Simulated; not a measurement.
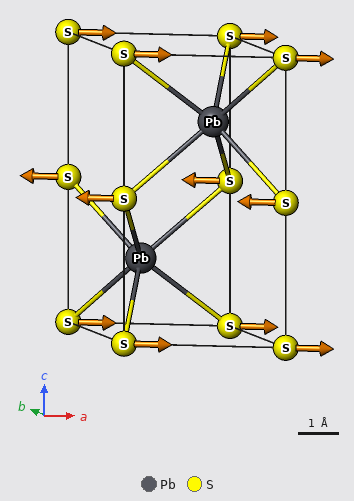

One vibrational mode of a crystal of PbS (a generated structure) at the zone centre. The orange arrows are the displacements of the atoms (eigenvector over the root of the mass), of arbitrary overall length and sign. The picture is a ball-and-stick view of the cell of the calculation, seen slightly off an axis.

The calculation used DFT PBE, scalar-relativistic, plane waves, PAW.

Input file:
```yaml
crystal:
  lattice:
    - [4.1266729668, 2.89e-08, 0.0]
    - [-2.0633365084, 3.5738036079, 0.0]
    - [0.0, 0.0, 7.3569321702]
  atoms:
    - { symbol: Pb, position: [0.6666666667, 0.3333333333, 0.75] }
    - { symbol: Pb, position: [0.3333333333, 0.6666666667, 0.25] }
    - { symbol: S, position: [0.0, 0.0, 0.0] }
    - { symbol: S, position: [0.0, 0.0, 0.5] }
basis:
  ecutwfc: 420
kpoints:
  mp_grid: { grid: [12, 12, 6] }
hamiltonian:
  xc: pbe
scf:
  occupations: { method: fixed }
output:
  eigenvalues: true
phonons:
  method: dfpt
  eigenvectors: true
  qmesh: [2, 2, 1]
  temperatures: { t_max: 1000, t_step: 100 }
  qpath:
    path:
      - [[0.0, 0.0, 0.0], [0.5, 0.0, 0.0], [0.33333333, 0.33333333, 0.0], [0.0, 0.0, 0.0], [0.0, 0.0, 0.5], [0.5, 0.0, 0.5], [0.33333333, 0.33333333, 0.5], [0.0, 0.0, 0.5]]
      - [[0.5, 0.0, 0.5], [0.5, 0.0, 0.0]]
      - [[0.33333333, 0.33333333, 0.5], [0.33333333, 0.33333333, 0.0]]
    npoints: 8
```

Command:
```bash
dft run input.yaml --threads 1 --pin off --max-ram 3072MiB --backend cpu --events-out ev --progress --plain --runs-dir out
```

Frequencies are those without the non-analytic (LO–TO) term.

Question: Give the symmetry, activity and frequency of this mode.

Answer: This is the E₂u mode (doubly degenerate; one member of the set is drawn) at 127 cm⁻¹, optical level 5 of 6, counted from below (1 lower level is imaginary, so the structure is unstable), silent by symmetry (neither infrared- nor Raman-active). The Pb atoms stay at rest; atoms of one kind move against one another, with no net shift of their sublattice.

Time and hardware: a run of the PBE phonon calculation behind this took 4.3 min of wall time on one thread of Intel Xeon 6975P-C (Granite Rapids), with a peak memory of 1.8 GiB. The host was shared with other jobs. The program was a development build.
